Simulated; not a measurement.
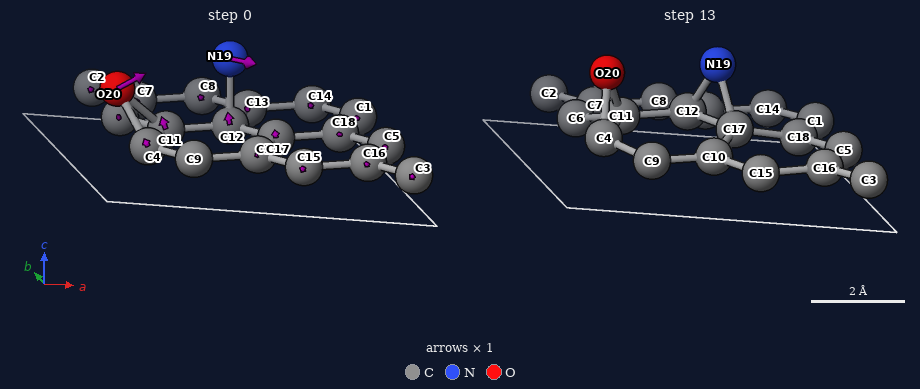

The structure of a slab of composition C18NO before (left) and after (right) a relaxation, at one scale. The purple arrows give the displacements, at their true length.

Style: ball-and-stick. Shown: the cell of the calculation, outlined in the plane, without the vacuum (origin shifted), slightly off an axis.

It is NO on graphene monolayer, set down by a guess. The run was meant to prepare an end point of a later path (dissociation) calculation, from a guessed geometry; whether the relaxed structure still is that end point isn't judged here.

The calculation used DFT LDA, scalar-relativistic, plane waves, PAW. Settings: plane-wave cutoff 420 eV; k-point mesh 2 × 2 × 1; occupations gaussian; smearing width 0.02 eV; collinear spin; atoms relaxed in a fixed cell; force threshold 0.03 eV/Å; at most 60 steps.

Summarise the run.

Answer. Over 12 accepted moves (13 points after the start) the energy falls by 6.037 eV per cell of the calculation. Largest force component: 8.8 eV/Å at the start, 0.024 eV/Å at the end. The line search rejected the trial step at point 8 of the run, counted from 0. The largest moves relative to the structure's centre, 0.74 Å, are those of N19 and O20. N19 goes within the plane. Largest moves by element: N 0.74 Å, O 0.74 Å, C 0.31 Å. The cell doesn't change. Near-neighbour distances that change, for instance: C3–O20 1.669 → 2.371 Å, C17–N19 2.061 → 1.459 Å, C11–O20 1.669 → 1.430 Å, C12–C17 1.424 → 1.499 Å. New near contacts form, among them: C17–N19 (2.06 → 1.46 Å). Among the angles between lasting bonds that change: C3–C4–O20 70.9° → 109.2°, C6–C11–O20 81.8° → 114.6°, C17–C12–N19 90.0° → 59.3°. Cost: 76 s on 2 threads of INTEL(R) XEON(R) PLATINUM 8581C CPU @ 2.10GHz (Emerald Rapids) (shared host), peak memory 1 GiB.

Limits of the set-up: the periodic images lie only 7.4 Å apart, so the values are limited by the cell's size.
